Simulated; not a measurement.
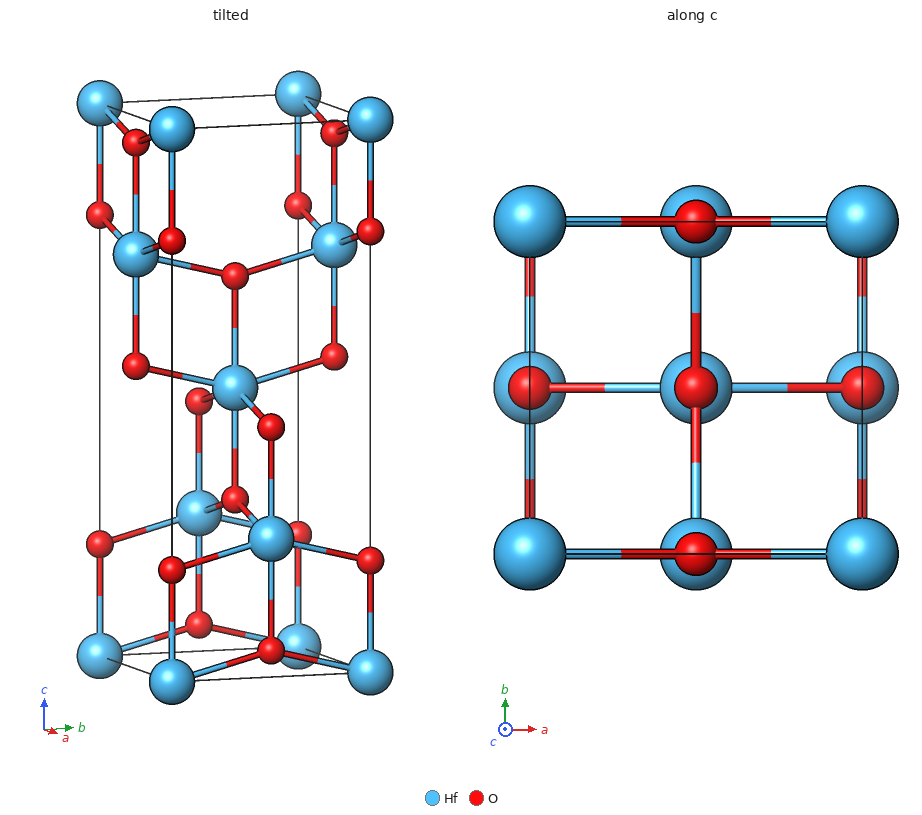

View slightly off an axis and along the c axis, drawn as a ball-and-stick model. One conventional unit cell is framed, with atoms on its boundary repeated.

HfO₂, anatase, space group I4_1/amd (No. 141), a = 3.993 Å, b = 3.993 Å, c = 10.545 Å, α = 90.00°, β = 90.00°, γ = 90.00°. Starting structure: a structure type filled with these elements by a generator (whether the compound takes this form wasn't checked). Earlier steps of the study may have refined or changed the cell and positions. It was run through an electronic-structure code as a DFT input.

This one geometry was computed with an electronic-structure code (DFT, plane waves, PAW) at six levels of theory: LDA, HSE06, PBE, r2SCAN, PBE with spin-orbit coupling and r2SCANh. It was relaxed beforehand with r2SCAN.

Q: Which level gives the highest pressure at this volume, and what does that say about its equilibrium volume?

A: Highest: PBE (4.3 GPa) and PBE with spin-orbit coupling (4.1 GPa), which points to the largest equilibrium volume. Lowest, with the smallest volume: LDA (-6.2 GPa). Levels within 0.5 GPa of each other can't be told apart.

Q: How does the band gap change with the level of theory?

A: LDA: a gap of 4.27 eV, indirect; PBE with spin-orbit coupling: a gap of 4.46 eV, indirect; PBE: a gap of 4.46 eV, indirect; r2SCAN: a gap of 5.02 eV, indirect; r2SCANh: a gap of 5.92 eV, indirect; HSE06: a gap of 6.13 eV, indirect.

Q: Collect the results in a table.

A:
| level | cutoff (eV) | k-mesh of the run's cell | gap (eV) | pressure (GPa) |
| --- | --- | --- | --- | --- |
| LDA | 420 | 10×10×10 | 4.27 | -6.2 |
| HSE06 | 420 | 6×6×6 | 6.13 | 0.2 |
| PBE | 420 | 10×10×10 | 4.46 | 4.3 |
| r2SCAN | 500 | 10×10×10 | 5.02 | 0.0 |
| PBE with spin-orbit coupling | 420 | 10×10×10 | 4.46 | 4.1 |
| r2SCANh | 500 | 6×6×6 | 5.92 | -0.9 |

Gaps are taken on the k-mesh, the band path or extra points of each run.

Cost: 6 timed runs behind this (inputs of 6 atoms) took 7.7 s to 1.9 min of wall time each (median 17 s), on 2 threads of AMD EPYC 7R13 (Zen 3), plus one NVIDIA H100 GPU for 3 of the runs. Among them: LDA single point, 7.7 s on 2 threads; PBE band structure, 9.1 s on 2 threads; r2SCAN single point, 17 s on 2 threads; HSE06 single point, 1.8 min on one NVIDIA H100 GPU, with 2 threads; r2SCANh single point, 1.9 min on one NVIDIA H100 GPU, with 2 threads. Each time covers all that its run computed. The hosts were shared, and the program was a development build.
